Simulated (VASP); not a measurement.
Geometry relaxation of Ti$_{2}$Si (part 5 of 7)

The same run, continued: Ti$_{2}$Si (3 atoms in the cell); Kohn-Sham DFT of a periodic cell, PBE, VASP PAW PBE potentials, recommended, no spin polarisation (VASP 6.6.1); cutoff 520 eV, 8×8×3 k-mesh, Gaussian smearing of 0.15 eV. The structure was made by a generator; it need not be a known phase. The run did not end well. The run did not end well; see the last part.

Geometry of the input (Å; fractional positions):
```
2.9597  0.0000  0.0000
-1.4799  2.5632  0.0000
0.0000  0.0000  6.3868
Ti 0.0000  0.0000  0.7380
Ti 0.0000  0.0000  0.2620
Si 0.0000  0.0000  0.0000
```

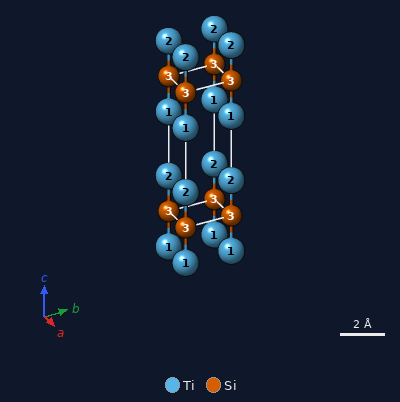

Figure 1. The structure as given in the input (ball-and-stick view of the cell of the calculation, seen slightly off an axis; atoms are numbered from 1 in the order of the input).

Parts of OUTCAR, continued
```
 -----------------------------------------------------------------------------------
    total drift:                                0.000000      0.000000      0.000000

  FREE ENERGIE OF THE ION-ELECTRON SYSTEM (eV)
  ---------------------------------------------------
  free  energy   TOTEN  =        -5.6234328441 eV

  energy  without entropy=       -5.5502603399  energy(sigma->0) =       -5.58684659

--------------------------------------- Ionic step        2  -------------------------------------------

 number of electron      27.9998943 magnetization

------------------------ aborting loop EDIFF was not reached (unconverged)  ----------------------------

  FORCE on cell =-STRESS in cart. coord.  units (eV):
  Direction    XX          YY          ZZ          XY          YZ          ZX
  --------------------------------------------------------------------------------------
  -------------------------------------------------------------------------------------
  Total     1096.8917346   1096.8917383  -1026.6299996     -0.0000019     -0.0000000      0.0000000
  in kB    17900.3754083  17900.3754694 -16753.7613958     -0.0000314     -0.0000000      0.0000000
  external PRESSURE =    6348.9964939 kB  Pullay stress =       0.0000000 kB

 VOLUME and BASIS-vectors are now :
 -----------------------------------------------------------------------------
  energy-cutoff  :      520.00
  volume of cell :       98.18
      direct lattice vectors                 reciprocal lattice vectors
     2.816659372  0.000000000  0.000000000     0.355030505  0.204976958 -0.000000000
    -1.408329690  2.439298574 -0.000000000    -0.000000000  0.409953915 -0.000000000
     0.000000000  0.000000000 14.289364543    -0.000000000  0.000000000  0.069982118

 POSITION                                       TOTAL-FORCE (eV/Angst)
 -----------------------------------------------------------------------------------
      1.40833      2.43930      7.83391         0.000000      0.000000    349.111367
      0.00000      0.00000      6.45545        -0.000000     -0.000000   -349.111367
      2.81666      0.00000      0.00000        -0.000000      0.000000      0.000000
 -----------------------------------------------------------------------------------
    total drift:                                0.000000      0.000000     -0.000000

  FREE ENERGIE OF THE ION-ELECTRON SYSTEM (eV)
  ---------------------------------------------------
  free  energy   TOTEN  =      1408.1065918628 eV

  energy  without entropy=     1408.1170134124  energy(sigma->0) =     1408.11180264

--------------------------------------- Ionic step        3  -------------------------------------------

 number of electron      27.9999961 magnetization

------------------------ aborting loop EDIFF was not reached (unconverged)  ----------------------------

  FORCE on cell =-STRESS in cart. coord.  units (eV):
  Direction    XX          YY          ZZ          XY          YZ          ZX
  --------------------------------------------------------------------------------------
  -------------------------------------------------------------------------------------
  Total      -10.9871355    -10.9871355    138.1722911      0.0000000      0.0000000      0.0000000
  in kB     -349.7481179   -349.7481192   4398.3710545      0.0000007      0.0000000      0.0000000
  external PRESSURE =    1232.9582725 kB  Pullay stress =       0.0000000 kB

 VOLUME and BASIS-vectors are now :
 -----------------------------------------------------------------------------
  energy-cutoff  :      520.00
  volume of cell :       50.33
      direct lattice vectors                 reciprocal lattice vectors
     2.954852066  0.000000000  0.000000000     0.338426418  0.195390584 -0.000000000
    -1.477426038  2.558976959 -0.000000000    -0.000000000  0.390781166 -0.000000000
     0.000000000  0.000000000  6.656371592    -0.000000000  0.000000000  0.150231997

 POSITION                                       TOTAL-FORCE (eV/Angst)
 -----------------------------------------------------------------------------------
      0.00000      0.00000      4.19453         0.000000      0.000000     10.803866
      0.00000      0.00000      2.46184        -0.000000     -0.000000    -10.803866
     -1.47743      2.55898      6.65637         0.000000     -0.000000     -0.000000
 -----------------------------------------------------------------------------------
    total drift:                               -0.000000      0.000000      0.000000

  FREE ENERGIE OF THE ION-ELECTRON SYSTEM (eV)
  ---------------------------------------------------
  free  energy   TOTEN  =       207.9197571422 eV

  energy  without entropy=      207.9214134383  energy(sigma->0) =      207.92058529

 E-fermi :  29.7987     XC(G=0): -11.0016     alpha+bet :-14.9633

 val. band max:       29.7767241646   @ k =   0.5000   0.0000   0.0000
 cond. band min:      29.9023596184   @ k =   0.3750   0.1250   0.3333
 fundamental gap:      0.1256354538
 Fermi energy:        29.7987252656

 k-point     1 :       0.0000    0.0000    0.0000
  band No.  band energies     occupation
      1     -66.5493      2.00000
      2     -63.1763      2.00000
      3     -42.6032      2.00000
      4     -41.7695      2.00000
      5     -41.7693      2.00000
      6     -40.1206      2.00000
      7     -40.1204      2.00000
      8     -35.6594      2.00000
      9     -12.8954      2.00000
     10      -7.9899      2.00000
     11      -7.4767      2.00000
     12      14.9205      2.00000
     13      15.7511      2.00000
     14      32.7922      0.00000
     15      32.7836      0.00000
     16      40.6038      0.00000
     17      42.0640      0.00000
     18      75.6652      0.00000

 k-point     2 :       0.1250    0.0000    0.0000
  band No.  band energies     occupation
      1     -66.5392      2.00000
      2     -63.1680      2.00000
      3     -42.5954      2.00000
      4     -41.8399      2.00000
      5     -41.7856      2.00000
      6     -40.1663      2.00000
      7     -35.7266      2.00000
      8      -5.2862      2.00000
      9      -4.6459      2.00000
     10       4.5666      2.00000
     11      14.6824      2.00000
     12      15.6225      2.00000
     13      17.3990      2.00000
     14      31.7373      0.00000
     15      32.6995      0.00000
     16      41.3002      0.00000
     17      43.1745      0.00000
     18     430.8365      0.00000

 k-point     3 :       0.2500    0.0000    0.0000
  band No.  band energies     occupation
      1     -66.5148      2.00000
      2     -63.1478      2.00000
      3     -42.5739      2.00000
      4     -41.9957      2.00000
      5     -40.2807      2.00000
      6     -40.1607      2.00000
      7     -11.8002      2.00000
      8       4.4740      2.00000
      9       8.4117      2.00000
     10      15.9483      2.00000
     11      17.9751      2.00000
     12      24.3288      2.00000
     13      28.2483      2.00000
     14      31.0602      0.00000
     15      40.8299      0.00000
     16      64.2759      0.00000
     17      65.4773      0.00000
     18     431.6250      0.00000

 k-point     4 :       0.3750    0.0000    0.0000
  band No.  band energies     occupation
      1     -66.4902      2.00000
      2     -63.1275      2.00000
      3     -42.5571      2.00000
      4     -42.1724      2.00000
      5     -41.8631      2.00000
      6     -40.3889      2.00000
      7     -40.1853      2.00000
      8     -35.0305      2.00000
      9     -10.2774      2.00000
     10      -7.9031      2.00000
     11      -6.0245      2.00000
     12      17.1627      2.00000
     13      18.8156      2.00000
     14      22.3155      2.00000
     15      29.5618      1.97450
     16      34.2650      0.00000
     17      45.5420      0.00000
     18      73.2858      0.00000

 k-point     5 :       0.5000    0.0000    0.0000
  band No.  band energies     occupation
      1     -66.4799      2.00000
      2     -63.1190      2.00000
      3     -42.5491      2.00000
      4     -42.2397      2.00000
      5     -41.8790      2.00000
      6     -40.4340      2.00000
      7     -35.0417      2.00000
      8      -3.3189      2.00000
      9      -0.0320      2.00000
     10      14.2928      2.00000
     11      18.0154      2.00000
     12      19.7624      2.00000
     13      20.5267      2.00000
     14      22.1617      2.00000
     15      29.7767      1.16432
     16      37.8447      0.00000
     17      58.3539      0.00000
     18      68.2996      0.00000

 [... the levels of 14 k-points are left out ...]

 k-point    20 :       0.3750    0.2500    0.3333
  band No.  band energies     occupation
      1     -66.4727      2.00000
      2     -63.1131      2.00000
      3     -42.5435      2.00000
      4     -42.1545      2.00000
      5     -42.0275      2.00000
      6     -40.3753      2.00000
      7     -35.2525      2.00000
      8     -10.5140      2.00000
      9      -9.4143      2.00000
     10      -5.7598      2.00000
     11      14.1610      2.00000
     12      15.0751      2.00000
     13      19.3957      2.00000
     14      21.0287      2.00000
     15      22.0003      2.00000
     16      34.6285      0.00000
     17      42.5108      0.00000
     18     446.5133      0.00000

 E-fermi : 105.1306     XC(G=0):  -6.8637     alpha+bet :-10.2827

 val. band max:      104.5664284553   @ k =   0.3750   0.0000   0.3333
 cond. band min:     105.1763154937   @ k =   0.3750   0.1250   0.0000
 fundamental gap:      0.6098870384
 Fermi energy:       105.1306299795

 k-point     1 :       0.0000    0.0000    0.0000
  band No.  band energies     occupation
      1      13.2776      2.00000
      2      14.4892      2.00000
      3      33.9890      2.00000
      4      36.2267      2.00000
      5      36.2289      2.00000
      6      37.2033      2.00000
      7      37.2056      2.00000
      8      42.6505      2.00000
      9      68.8882      2.00000
     10      69.6877      2.00000
     11      70.6147      2.00000
     12      70.4117      2.00000
     13      87.6174      2.00000
     14     194.5651      0.00000
     15     227.2951      0.00000
     16     226.6612      0.00000
     17     236.2460      0.00000
     18     271.8659      0.00000

 k-point     2 :       0.1250    0.0000    0.0000
  band No.  band energies     occupation
      1      13.3032      2.00000
      2      14.5212      2.00000
      3      34.1218      2.00000
      4      36.1998      2.00000
      5      36.2307      2.00000
      6      36.9615      2.00000
      7      37.1503      2.00000
      8      41.7102      2.00000
      9      64.7498      2.00000
     10      66.8398      2.00000
     11      69.9070      2.00000
     12      70.1262      2.00000
     13      81.1698      2.00000
     14     183.5245      0.00000
     15     205.0981      0.00000
     16     222.5513      0.00000
     17     231.9653      0.00000
     18     255.7734      0.00000

 k-point     3 :       0.2500    0.0000    0.0000
  band No.  band energies     occupation
      1      13.3728      2.00000
      2      14.7182      2.00000
      3      34.2847      2.00000
      4      35.8620      2.00000
      5      36.1993      2.00000
      6      36.3287      2.00000
      7      37.1299      2.00000
      8      40.4413      2.00000
      9      63.8908      2.00000
     10      69.2351      2.00000
     11      70.0182      2.00000
     12      75.7257      2.00000
     13      78.7034      2.00000
     14      83.1193      2.00000
     15     220.5643      0.00000
     16     225.1167      0.00000
     17     233.9729      0.00000
     18     253.1432      0.00000

 k-point     4 :       0.3750    0.0000    0.0000
  band No.  band energies     occupation
      1      13.4588      2.00000
      2      14.5572      2.00000
      3      34.5509      2.00000
      4      35.4538      2.00000
      5      35.8846      2.00000
      6      36.1456      2.00000
      7      36.9479      2.00000
      8      46.4436      2.00000
      9      63.1433      2.00000
     10      65.0128      2.00000
     11      67.7669      2.00000
     12      70.7426      2.00000
     13      72.7773      2.00000
     14      80.6919      2.00000
     15     156.1863      0.00000
     16     238.2728      0.00000
     17     256.0952      0.00000
     18     262.1627      0.00000

 k-point     5 :       0.5000    0.0000    0.0000
  band No.  band energies     occupation
      1      13.4846      2.00000
      2      14.6917      2.00000
      3      34.5419      2.00000
      4      35.2745      2.00000
      5      36.1528      2.00000
      6      36.2913      2.00000
      7      36.9148      2.00000
      8      50.3611      2.00000
      9      62.0243      2.00000
     10      68.6322      2.00000
     11      69.0618      2.00000
     12      71.0214      2.00000
     13      71.9166      2.00000
     14      79.5429      2.00000
     15      83.1220      2.00000
     16     260.6664      0.00000
     17     416.7999      0.00000
     18     447.1175      0.00000

 [... the levels of 14 k-points are left out ...]

 k-point    20 :       0.3750    0.2500    0.3333
  band No.  band energies     occupation
      1      13.4626      2.00000
      2      14.6450      2.00000
      3      33.7839      2.00000
      4      35.1378      2.00000
      5      35.4163      2.00000
      6      36.4190      2.00000
      7      36.7153      2.00000
      8      61.5869      2.00000
      9      62.6482      2.00000
     10      69.5588      2.00000
     11      72.4193      2.00000
     12      73.8407      2.00000
     13      74.5423      2.00000
     14      76.6326      2.00000
     15      81.1241      2.00000
     16     241.0334      0.00000
     17     257.7697      0.00000
     18     271.2741      0.00000

 E-fermi :  82.8939     XC(G=0):  -7.4612     alpha+bet :-10.0416

 val. band max:       82.5575809031   @ k =   0.5000   0.0000   0.3333
 cond. band min:      82.9395235796   @ k =   0.3750   0.1250   0.0000
 fundamental gap:      0.3819426765
 Fermi energy:        82.8939486971

 k-point     1 :       0.0000    0.0000    0.0000
  band No.  band energies     occupation
      1       9.4059      2.00000
      2      10.5279      2.00000
      3      29.6013      2.00000
      4      33.4824      2.00000
      5      33.5191      2.00000
      6      34.2955      2.00000
      7      34.3033      2.00000
      8      57.4281      2.00000
      9      59.3626      2.00000
     10      60.0997      2.00000
     11      64.5341      2.00000
     12      64.7165      2.00000
     13      66.3260      2.00000
     14      68.1622      2.00000
     15      79.7817      2.00000
     16     103.6344      0.00000
     17     210.4840      0.00000
     18     270.4238      0.00000

 k-point     2 :       0.1250    0.0000    0.0000
  band No.  band energies     occupation
      1       9.4180      2.00000
      2      10.5541      2.00000
      3      31.2902      2.00000
      4      33.3884      2.00000
      5      33.9766      2.00000
      6      34.1957      2.00000
      7      34.8720      2.00000
      8      52.1511      2.00000
      9      60.3084      2.00000
     10      61.2006      2.00000
     11      65.1808      2.00000
     12      65.6956      2.00000
     13      66.1718      2.00000
     14      98.3728      0.00000
     15     179.0311      0.00000
     16     186.3666      0.00000
     17     225.8533      0.00000
     18     280.1788      0.00000

 k-point     3 :       0.2500    0.0000    0.0000
  band No.  band energies     occupation
      1       9.4619      2.00000
      2      10.6330      2.00000
      3      30.6024      2.00000
      4      33.3462      2.00000
      5      33.3727      2.00000
      6      33.9373      2.00000
      7      34.2531      2.00000
      8      53.9878      2.00000
      9      61.0691      2.00000
     10      62.9884      2.00000
     11      64.5892      2.00000
     12      66.1147      2.00000
     13      66.4668      2.00000
     14      67.0980      2.00000
     15      99.0768      0.00000
     16     187.4581      0.00000
     17     235.1458      0.00000
     18     239.9949      0.00000

 k-point     4 :       0.3750    0.0000    0.0000
  band No.  band energies     occupation
      1       9.5074      2.00000
      2      10.6285      2.00000
      3      29.7229      2.00000
      4      33.0161      2.00000
      5      33.2739      2.00000
      6      33.3864      2.00000
      7      34.1511      2.00000
      8      62.7107      2.00000
      9      64.6390      2.00000
     10      66.2911      2.00000
     11      67.3262      2.00000
     12      68.0982      2.00000
     13      68.7990      2.00000
     14      70.0353      2.00000
     15      88.8509      0.00000
     16     186.9664      0.00000
     17     286.1147      0.00000
     18     377.4977      0.00000

 k-point     5 :       0.5000    0.0000    0.0000
  band No.  band energies     occupation
      1       9.5262      2.00000
      2      10.5986      2.00000
      3      31.1586      2.00000
      4      33.1258      2.00000
      5      33.1347      2.00000
      6      33.2251      2.00000
      7      34.1792      2.00000
      8      54.8285      2.00000
      9      63.0497      2.00000
     10      66.2633      2.00000
     11      66.7474      2.00000
     12      68.4788      2.00000
     13      77.0127      2.00000
     14     209.2364      0.00000
     15     228.2814      0.00000
     16     251.4794      0.00000
     17     278.4051      0.00000
     18     305.4816      0.00000

 [... the levels of 14 k-points are left out ...]
```

The PBE cell relaxation behind this (3 atoms in its input) lasted 11 min of wall time on one MPI rank of Intel Xeon 6975P-C (Granite Rapids). Launch command: `mpirun -np 1 vasp_std > vasp.out`. The host was shared with other jobs.
